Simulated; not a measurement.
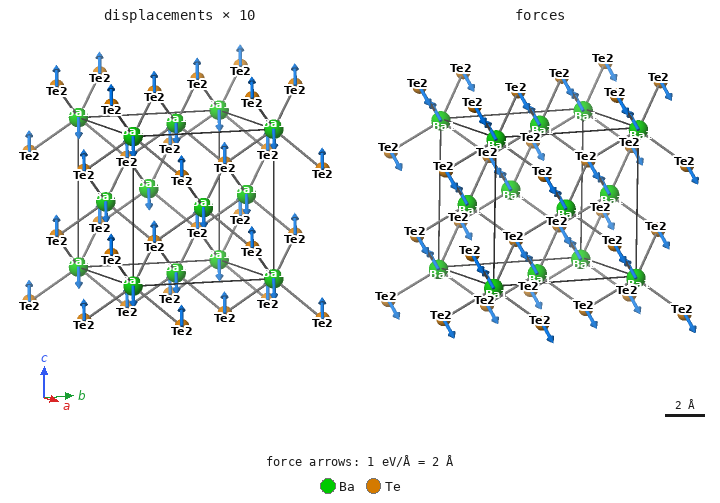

Left: solid BaTe (built on the zincblende type), with blue arrows for the displacements applied to it (without the part that the change of the cell carries along). Right: the displaced structure with the computed forces. Besides, the cell is strained by +2.1 % roughly along [1 3 2], −0.5 % along [3 0 −1], −2.1 % along [1 −2 3] (volume −0.6 %). A ball-and-stick model of the conventional cell (4 times the calculation's cell), seen slightly off an axis. Lengths and directions refer to the drawn axes.

All numbers below come from an electronic-structure code, DFT PBE, scalar-relativistic, plane waves, PAW. Settings: plane-wave cutoff 420 eV; k-point mesh 8 × 8 × 8; occupations gaussian; smearing width 0.05 eV; no spin polarisation.

Where do the forces point?

Answer. Atoms are displaced by 0.13 Å relative to the cell: Ba1 0.13 Å along [2 −1 −3], Te2 0.13 Å along [−2 1 3]. No relaxation follows. Energy change: +50.9 meV per atom. The pressure goes from 0.0 to 0.5 GPa. The principal stresses (compression positive) are 2.3 GPa along [2 3 −2], 0.4 GPa roughly along [1 0 1], −1.2 GPa along [2 −3 −3]. The largest forces, 0.71 eV/Å, act on Ba1 and Te2; on Te2 it points along [3 1 −3]. The forces mostly point back along the displacements (cosine −0.91). Near-neighbour distances before and after: Ba–Te 3.390 → 3.189 to 3.650 Å. The space group (tolerance 0.01 Å) goes from F-43m (No. 216) to P1 (No. 1).

Wall times with 2 atoms in the input: PBE single point, 24 s; PBE elastic-constant run, 74 s. They ran on 2 threads of Arm Neoverse V2. Launch command: `dft run input.yaml --threads 2 --pin off --max-ram 2662MiB --backend cpu --events-out ev --progress --plain --runs-dir out`. This isn't a like-for-like benchmark. The hosts were shared, so the times are rough. The program was a development build.
